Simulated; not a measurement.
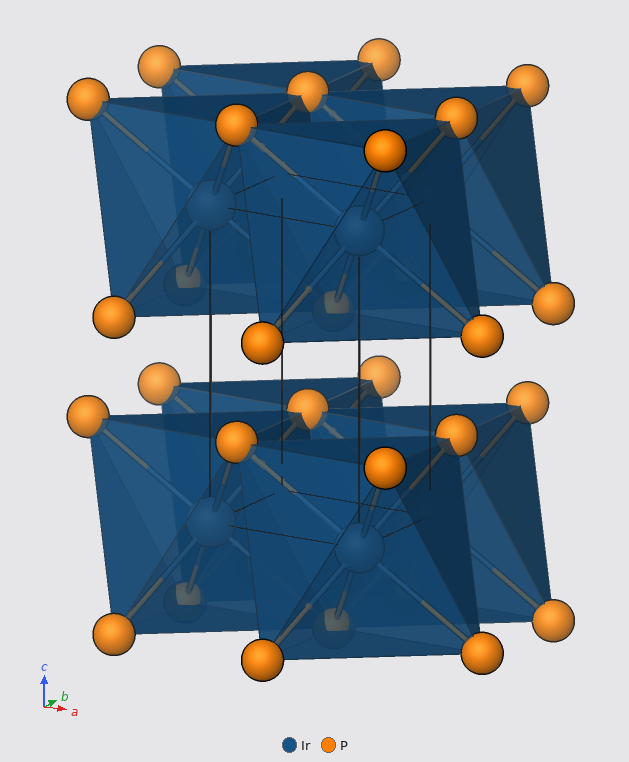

Shown here is a polyhedral view of the crystal, taken slightly off an axis. One conventional unit cell is framed, with atoms on its boundary repeated. Some atoms of the next cells are drawn as well.

P₂Ir, space group P-3m1 (No. 164), a = 3.314 Å, b = 3.314 Å, c = 4.746 Å, α = 90.00°, β = 90.00°, γ = 120.00°. Source of the structure: a structure type filled with these elements by a generator (whether the compound takes this form wasn't checked). Earlier steps of the study may have refined or changed the cell and positions. It went into a calculation with the program.

This one geometry was computed with an electronic-structure code (DFT, plane waves, PAW) at five levels of theory: PBEsol, PBE, r2SCAN, LDA and PBE with spin-orbit coupling.

Which level gives the highest pressure at this volume, and what does that say about its equilibrium volume?

Highest: PBE (0.0 GPa) and PBE with spin-orbit coupling (0.4 GPa), which points to the largest equilibrium volume. Lowest, with the smallest volume: LDA (-8.3 GPa). Levels within 0.5 GPa of each other can't be told apart.

How does the band gap change with the level of theory?

All levels give a metal.

Collect the results in a table.

| level | cutoff (eV) | k-mesh of the run's cell | gap (eV) | pressure (GPa) |
| --- | --- | --- | --- | --- |
| PBEsol | 420 | 12×12×8 | metal | -5.7 |
| PBE | 420 | 12×12×8 | metal | 0.0 |
| r2SCAN | 500 | 12×12×8 | metal | -2.4 |
| LDA | 420 | 12×12×8 | metal | -8.3 |
| PBE with spin-orbit coupling | 420 | 12×12×8 | metal | 0.4 |

Gaps are taken on the k-mesh, the band path or extra points of each run.

Wall time of the runs with 3 atoms in the input: PBEsol single point, 3.3 s; LDA single point, 3.6 s; r2SCAN single point, 9.3 s; PBE single point, 22 s; PBE single point with spin-orbit coupling, 27 s. They ran on 2 threads of Arm Neoverse V2. Launch command: `dft run input.yaml --threads 2 --pin off --max-ram 2662MiB --backend cpu --events-out ev --progress --plain --runs-dir out`. The times give a sense of scale, and aren't a controlled comparison. The hosts were shared, and the program was a development build.
